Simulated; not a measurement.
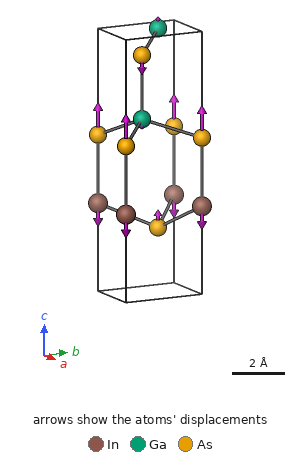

One vibrational mode of a crystal of InGa2As3 (a generated structure) at the zone centre. The purple arrows are the displacements of the atoms (eigenvector over the root of the mass), of arbitrary overall length and sign. Style: ball-and-stick. Shown: the cell of the calculation, slightly off an axis.

These are results of an electronic-structure code, DFT PBE, scalar-relativistic, plane waves, PAW, not measurements. (plane-wave cutoff 420 eV; k-point mesh 12 × 12 × 4; occupations fermi dirac; smearing width 0.15 eV; no spin polarisation)

The frequencies depend somewhat on the k-mesh and the smearing.

What mode is this, and where does it lie in the spectrum?

Answer. This is the A₁ mode at 212 cm⁻¹, optical level 5 of 10, counted from below, infrared- and Raman-active by symmetry. The As (1a) and As (1b) and Ga (1b) sublattices move against the In and As (1c) and Ga (1c) sublattices, along c; it stretches the As–In bonds (2.67 Å); the kinetic energy is shared as As 69 %, In 29 %, Ga 2 %. In this calculation the crystal has no gap, so free carriers would screen its infrared response.

Time and hardware: the PBE phonon run behind this needed 20 min on 4 threads of Arm Neoverse V2, with a peak memory of 3.4 GiB. Launch command: `dft run input.yaml --threads 4 --pin off --max-ram 8192MiB --backend cpu --events-out ev --progress --plain --runs-dir out`. The host was shared, and the program was a development build.
